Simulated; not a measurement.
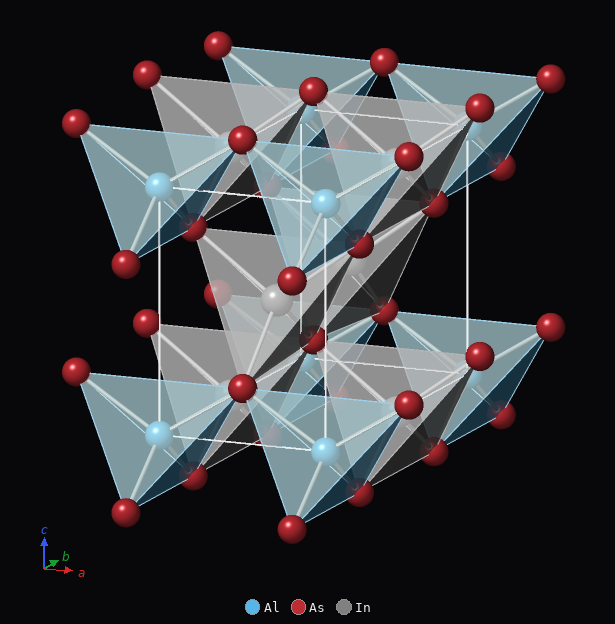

A polyhedral rendering, viewed slightly off an axis. The edges of the conventional unit cell are marked. Some neighbours outside the box are added.

AlIn$_{3}$As$_{4}$, space group Pmm2 (No. 25), a = 4.239 Å, b = 8.482 Å, c = 5.993 Å, α = 90.00°, β = 90.00°, γ = 90.00°. The starting point was a structure type filled with these elements by a generator (whether the compound takes this form wasn't checked). Earlier steps of the study may have refined or changed the cell and positions. It was run through an electronic-structure code as a DFT input.

This one geometry was computed with an electronic-structure code (DFT, plane waves, PAW) at three levels of theory: r2SCAN, PBE and HSE06. It was relaxed beforehand with r2SCAN.

Question: Which level gives the highest pressure at this volume, and what does that say about its equilibrium volume?

Answer: Highest: PBE (2.0 GPa), which points to the largest equilibrium volume. Lowest, with the smallest volume: r2SCAN (0.0 GPa) and HSE06 (0.1 GPa). Levels within 0.5 GPa of each other can't be told apart.

Question: How does the band gap change with the level of theory?

Answer: PBE: a gap of 0.13 eV, direct; r2SCAN: a gap of 0.60 eV, direct; HSE06: a gap of 0.89 eV, direct.

Question: Collect the results in a table.

Answer:
| level | cutoff (eV) | k-mesh of the run's cell | gap (eV) | pressure (GPa) |
| --- | --- | --- | --- | --- |
| r2SCAN | 500 | 6×4×4 | 0.60 | 0.0 |
| PBE | 420 | 6×4×4 | 0.13 | 2.0 |
| HSE06 | 420 | 4×2×4 | 0.89 | 0.1 |

Gaps are taken on the k-mesh or band path of each run.

Wall-clock times with 8 atoms in the input: r2SCAN single point, 23 s; PBE band structure, 24 s; HSE06 single point, 3 min. They ran on 4 threads of Arm Neoverse V2. Launch command: `dft run input.yaml --threads 4 --pin off --max-ram 6451MiB --backend cpu --events-out ev --progress --plain --runs-dir out`. The times give a sense of scale, and aren't a controlled comparison. The hosts were shared with other jobs. The program was a development build.
